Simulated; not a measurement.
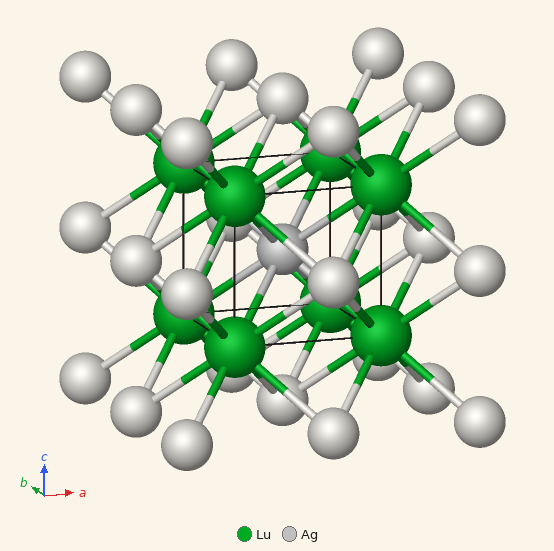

A ball-and-stick rendering, viewed slightly off an axis. The parallelepiped is the simulation cell. The first bonded neighbours in the surrounding cells are also shown, in fainter colours.

```
CELL_PARAMETERS angstrom
3.56743 0.00000 0.00000
0.00000 3.56743 0.00000
0.00000 0.00000 3.56743
ATOMIC_POSITIONS crystal
Lu 0.00000 0.00000 0.00000
Ag 0.50000 0.50000 0.50000
```

Run with DFT PBE, scalar-relativistic, plane waves, PAW and these settings: a 420 eV plane-wave basis, k-points on a 10×10×10 grid, Gaussian smearing of 0.05 eV, no spin polarisation.

> How are the electrons shared out in a Bader analysis?

Lu +1.41 e; Ag -1.41 e.

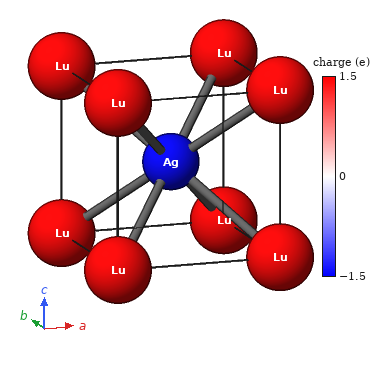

The atoms coloured by those charges.

Starting structure: a structure type filled with these elements by a generator (whether the compound takes this form wasn't checked). Earlier steps of the study, as a rule a relaxation of our own, may have changed the cell and positions, so they can lie some per cent off the listed ones. A calculation with the program used it as input.

Run time: the PBE single point behind this (2 atoms in its input) took 13 s (wall time) on 2 threads of Arm Neoverse V1, with a peak memory of 0.4 GiB. Command: `dft run input.yaml --threads 2 --pin off --max-ram 2662MiB --backend cpu --events-out ev --progress --plain --runs-dir out`. The host was shared with other jobs. The program was a development build.
